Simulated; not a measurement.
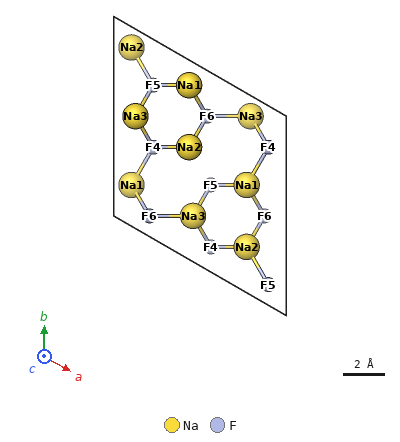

Fig. 1: The input geometry of run 1 (ball-and-stick view of the cell 3 times as large as that of the calculation, set on its symmetry axes, along the c axis; atoms are numbered from 1 in the order of the input). Near neighbours in the crystal (not all of them lie inside the picture): Na has 5 F at 2.21 to 2.36 Å; F has 5 Na at 2.21 to 2.36 Å.

# NaF: one change and its effect

System: NaF (R3m, 6 atoms in the cell).
Method of run 1: DFT PBE, scalar-relativistic, plane waves, PAW, no spin polarisation.

The structure was made by a generator, so it may or may not be a known phase. Text and figures count atoms from 1; the logs count them from 0 in places.

**Input file, run 1**
```yaml
crystal:
  lattice:
    - [4.921219203, 2.8412672149, 1.0248192462]
    - [-4.921219203, 2.8412672149, 1.0248192462]
    - [0.0, -5.6825344799, 1.0248191076]
  atoms:
    - { symbol: Na, position: [0.350167, 0.350167, 0.03972] }
    - { symbol: Na, position: [0.350167, 0.03972, 0.350167] }
    - { symbol: Na, position: [0.03972, 0.350167, 0.350167] }
    - { symbol: F, position: [0.649535, 0.649535, 0.960876] }
    - { symbol: F, position: [0.649535, 0.960876, 0.649535] }
    - { symbol: F, position: [0.960876, 0.649535, 0.649535] }
basis:
  ecutwfc: 420
kpoints:
  mp_grid: { grid: [12, 12, 12] }
  band_path:
    path:
      - [[0.0, 0.0, 0.0], [0.5, 0.0, 0.0], [0.5, -0.5, 0.5], [0.18834965, -0.81165035, 0.18834965]]
      - [[0.18834965, 0.18834965, 0.18834965], [0.0, 0.0, 0.0], [0.5, -0.5, 0.0]]
    npoints: 14
hamiltonian:
  xc: pbe
scf:
  occupations: { method: gaussian, width: 0.02 }
  n_extra_bands: 15
output:
  forces: true
  stress: true
  eigenvalues: true
  populations: true
  dos: { projected: true, de: 0.02, nscf_kmesh: { grid: [18, 18, 18] } }
  bader: true
  write_density: true
  write_potential: true
  elf: true
  volumetric_format: npy
```

Launched with:
```bash
dft run input.yaml --threads 4 --pin off --max-ram 8192MiB --backend cpu --events-out ev --progress --plain --runs-dir out
```

Hardware: 4 threads of Arm Neoverse V2, 24 GiB of memory available, shared host.

**Output, shortened to warnings, some set-up lines, iterations and results (run 1)**
```
Basis set: ecut = 420 eV, 1695 PW (Γ), exchange–correlation on 80×80×80 points (8 copies of the dense FFT grid, shifted against one another)
Symmetry: 6 space group operations
k-points: 189 of 1728 (time reversal used)
Initial density: superposition of atomic densities (neutral atoms: chi_scale 0, normalization atom), corrected by the library's trained network
[...]
SCF iter   1: F=—  HF=-6891.719656 eV  |F-HF|=—  |Δ(HF+E_count)|=         —  Δρ=7.30e-4  dr2=2.48e-4  ethr=1.77e-3  ⟨swp⟩=6.1  Hψ=30964  notcnv=0  defer=557
SCF iter   2: F=—  HF=-6891.719097 eV  |F-HF|=—  |Δ(HF+E_count)|=   5.59e-4  Δρ=5.03e-4  dr2=9.88e-5  ethr=5.18e-7  ⟨swp⟩=3.0  Hψ=16101  notcnv=0  defer=1618
SCF iter   3: F=—  HF=-6891.719166 eV  |F-HF|=—  |Δ(HF+E_count)|=   6.92e-5  Δρ=2.18e-4  dr2=2.03e-5  ethr=2.06e-7  ⟨swp⟩=2.0  Hψ=7412  notcnv=0  defer=1618
SCF iter   4: F=—  HF=-6891.719267 eV  |F-HF|=—  |Δ(HF+E_count)|=   1.01e-4  Δρ=6.50e-5  dr2=1.64e-6  ethr=4.23e-8  ⟨swp⟩=2.0  Hψ=11148  notcnv=0  defer=1618
SCF iter   5: F=—  HF=-6891.719267 eV  |F-HF|=—  |Δ(HF+E_count)|=   7.58e-8  Δρ=4.47e-5  dr2=7.34e-7  ethr=3.43e-9  ⟨swp⟩=2.2  Hψ=9732  notcnv=0  defer=1618
SCF iter   6: F=-6891.719267 eV  HF=-6891.719267 eV  |F-HF|=1.49e-8  |Δ(HF+E_count)|=   1.05e-7  Δρ=4.27e-6  dr2=9.26e-9  ethr=2.08e-10  ⟨swp⟩=11.2  Hψ=51136  notcnv=0
SCF 1 converged in 6 iterations: F = -6891.719267 eV  dr2 = 9.26e-9
NSCF: frozen V_eff on 72 k-points
NSCF: frozen V_eff on 580 k-points
SCF converged after 6 iterations
Free energy (F): -6891.719267 eV
Harris-Foulkes:  -6891.719267 eV  (|F-HF|=1.49e-8)
Internal energy: -6891.719267 eV  (E = F + TS)
E sigma→0 (E₀):  -6891.719267 eV
Fermi energy:    2.936374 eV
--- Per-component energies (eV) ---
  E_band       = -751.554172
  E_kinetic    = 985.832153
  E_local      = -5492.615566  (includes V_loc(G=0)·N_el)
  E_nonlocal   = 565.778696
  E_hartree    = 1984.029226
  E_xc         = -359.995487
  E_vxc        = -461.710480  (∫ρ·V_xc dr)
  E_paw        = -1390.686855  (= ΣΔE_a)
  E_vpaw       = -316.904899  (= ΣTr[D̂ρ^β])
  E_aug_tail   = 0.006276  (compensation charges beyond the density's cutoff)
  E_ewald      = -3184.067709
  E_smearing   = -0.000000  (= −TS)
  E_closure    = -0.000000  (closes the sum)
  Σ components = -6891.719267   (vs F -6891.719267, Δ=0.00e0)
--- Forces (eV/Å), atoms counted from 1 ---
  atom   1  Na    -0.00000000    -0.00181165    -0.00326099
  atom   2  Na    -0.00156893     0.00090582    -0.00326099
  atom   3  Na     0.00156893     0.00090582    -0.00326099
  atom   4  F     -0.00000000     0.00282667     0.00326265
  atom   5  F      0.00244797    -0.00141333     0.00326265
  atom   6  F     -0.00244797    -0.00141333     0.00326265
  max |Σ_I F_I| component: 5.00e-6 eV/Å
--- Stress (GPa, compression-positive) ---
        0.028636       0.000000      -0.000000
        0.000000       0.028636       0.000000
       -0.000000       0.000000       0.011941
  P = ⅓ Tr σ = 0.0231 GPa (0.231 kbar)
--- Löwdin populations: 6 sites ---
  site symbol       q [e]
     0     Na      8.1985
     1     Na      8.1985
     2     Na      8.1985
     3      F      7.7537
     4      F      7.7537
     5      F      7.7537
  spilling = 0.002990 (of n_electrons = 48.000000)
--- Bader charges: 6 sites ---
  site symbol  charge [e]  shift [e]
     0     Na      0.8823     0.0005
     1     Na      0.8823     0.0005
     2     Na      0.8823     0.0005
     3      F     -0.8823     0.0005
     4      F     -0.8823     0.0005
     5      F     -0.8823     0.0005
  estimated error of the sums over rays = 1.1e-4 e
```

The input of run 2 differs as follows (lines with − go, lines with + come):
```diff
-  xc: pbe
+  xc: pbesol
```

How does run 2 compare with run 1?

The total energies belong to different methods, so their difference says nothing on which is more stable or more accurate. The gap on the mesh goes from 5.47 to 5.39 eV. The pressure goes from 0.02 to −1.66 GPa. The largest force goes from 0.004 to 0.032 eV/Å. The functional changes from PBE to PBEsol. Along LDA, PBEsol, PBE and RPBE the binding weakens and the preferred volume grows, so the same cell is under more pressure with the later ones. The number of SCF iterations is the same.

**Output, shortened to warnings, some set-up lines, iterations and results (run 2)**
```
Basis set: ecut = 420 eV, 1695 PW (Γ), exchange–correlation on 80×80×80 points (8 copies of the dense FFT grid, shifted against one another)
Symmetry: 6 space group operations
k-points: 189 of 1728 (time reversal used)
Initial density: superposition of atomic densities (neutral atoms: chi_scale 0, normalization atom), corrected by the library's trained network
[...]
SCF iter   1: F=—  HF=-6836.158178 eV  |F-HF|=—  |Δ(HF+E_count)|=         —  Δρ=1.12e-2  dr2=6.64e-2  ethr=1.77e-3  ⟨swp⟩=6.1  Hψ=31014  notcnv=0  defer=566
SCF iter   2: F=—  HF=-6836.139812 eV  |F-HF|=—  |Δ(HF+E_count)|=   1.84e-2  Δρ=3.55e-3  dr2=5.05e-3  ethr=1.38e-4  ⟨swp⟩=2.0  Hψ=12307  notcnv=0  defer=1654
SCF iter   3: F=—  HF=-6836.138397 eV  |F-HF|=—  |Δ(HF+E_count)|=   1.41e-3  Δρ=5.08e-4  dr2=1.16e-4  ethr=1.05e-5  ⟨swp⟩=2.0  Hψ=8949  notcnv=0  defer=1654
SCF iter   4: F=—  HF=-6836.138486 eV  |F-HF|=—  |Δ(HF+E_count)|=   8.81e-5  Δρ=1.30e-4  dr2=1.23e-5  ethr=2.43e-7  ⟨swp⟩=2.0  Hψ=9154  notcnv=0  defer=1654
SCF iter   5: F=—  HF=-6836.138504 eV  |F-HF|=—  |Δ(HF+E_count)|=   1.83e-5  Δρ=2.28e-5  dr2=2.50e-7  ethr=2.57e-8  ⟨swp⟩=2.4  Hψ=8393  notcnv=0  defer=1654
SCF iter   6: F=-6836.138504 eV  HF=-6836.138504 eV  |F-HF|=1.65e-8  |Δ(HF+E_count)|=   1.84e-7  Δρ=3.37e-6  dr2=9.62e-9  ethr=2.08e-10  ⟨swp⟩=13.2  Hψ=51237  notcnv=0
SCF 1 converged in 6 iterations: F = -6836.138504 eV  dr2 = 9.62e-9
NSCF: frozen V_eff on 72 k-points
NSCF: frozen V_eff on 580 k-points
SCF converged after 6 iterations
Free energy (F): -6836.138504 eV
Harris-Foulkes:  -6836.138504 eV  (|F-HF|=1.65e-8)
Internal energy: -6836.138504 eV  (E = F + TS)
E sigma→0 (E₀):  -6836.138504 eV
Fermi energy:    2.817650 eV
--- Per-component energies (eV) ---
  E_band       = -749.831607
  E_kinetic    = 983.612826
  E_local      = -5488.741096  (includes V_loc(G=0)·N_el)
  E_nonlocal   = 569.145165
  E_hartree    = 1978.057092
  E_xc         = -353.582525
  E_vxc        = -456.372570  (∫ρ·V_xc dr)
  E_paw        = -1340.859864  (= ΣΔE_a)
  E_vpaw       = -313.596815  (= ΣTr[D̂ρ^β])
  E_aug_tail   = 0.006197  (compensation charges beyond the density's cutoff)
  E_ewald      = -3184.067709
  E_core_change = 0.291409  (= ΣΔE_core)
  E_smearing   = -0.000000  (= −TS)
  E_closure    = -0.000000  (closes the sum)
  Σ components = -6836.138504   (vs F -6836.138504, Δ=0.00e0)
--- Forces (eV/Å), atoms counted from 1 ---
  atom   1  Na     0.00000000    -0.01153885     0.00311150
  atom   2  Na    -0.00999294     0.00576943     0.00311150
  atom   3  Na     0.00999294     0.00576943     0.00311150
  atom   4  F     -0.00000000     0.03230351    -0.00312635
  atom   5  F      0.02797566    -0.01615175    -0.00312635
  atom   6  F     -0.02797566    -0.01615175    -0.00312635
  max |Σ_I F_I| component: 4.46e-5 eV/Å
--- Stress (GPa, compression-positive) ---
       -1.609800       0.000000      -0.000000
        0.000000      -1.609800       0.000000
       -0.000000       0.000000      -1.750519
  P = ⅓ Tr σ = -1.6567 GPa (-16.567 kbar)
--- Löwdin populations: 6 sites ---
  site symbol       q [e]
     0     Na      8.2025
     1     Na      8.2025
     2     Na      8.2025
     3      F      7.7471
     4      F      7.7471
     5      F      7.7471
  spilling = 0.003149 (of n_electrons = 48.000000)
--- Bader charges: 6 sites ---
  site symbol  charge [e]  shift [e]
     0     Na      0.8819     0.0005
     1     Na      0.8819     0.0005
     2     Na      0.8819     0.0005
     3      F     -0.8819     0.0005
     4      F     -0.8819     0.0005
     5      F     -0.8819     0.0005
  estimated error of the sums over rays = 1.1e-4 e
```

**The two runs side by side**

| quantity | run 1 | run 2 |
| --- | --- | --- |
| outcome | converged | converged |
| free energy per atom (eV) | −1148.6199 | −1139.3564 |
| gap on the mesh (eV) | 5.47 | 5.39 |
| pressure (GPa) | 0.02 | −1.66 |
| largest force (eV/Å) | 0.004 | 0.032 |
| SCF iterations | 6 | 6 |
| irreducible k-points | 189 | 189 |
| plane waves at Γ | 1695 | 1695 |
| wall time (shared host) | 62 s | 57 s |
